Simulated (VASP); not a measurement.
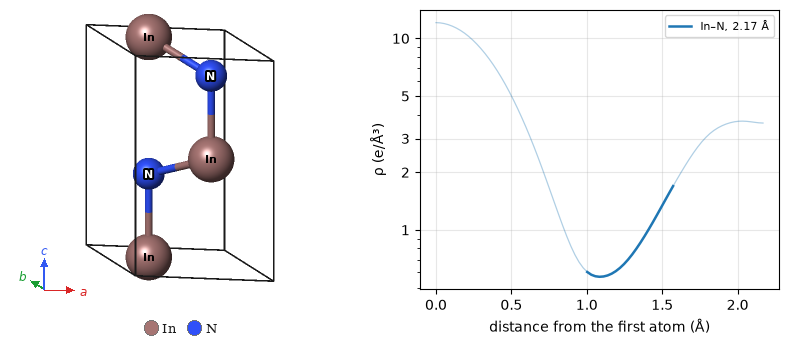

The picture shows: InN. Valence charge density (pseudo) along straight lines between neighbouring atoms. Thin, pale parts lie inside the atomic spheres. The structure is drawn too.

Space group P6₃mc; a generated structure, not necessarily the stable one.

Method: VASP Kohn-Sham DFT of a periodic cell, PBE with D3(BJ), VASP PAW PBE potentials, recommended in VASP 6.6.1.

The density is the valence pseudo-density of a PAW calculation; it isn't the true density close to the nuclei.

> What can be read from the curves?

In–N (2.17 Å): the density is about 0.57 e/Å³ at the midpoint.

Run time: the VASP run behind this (4 atoms in its input) took 48 s (wall time) on one MPI rank of Intel Xeon 6975P-C (Granite Rapids). The command was `mpirun -np 1 vasp_std > vasp.out`. The host was shared, so the time is rough.
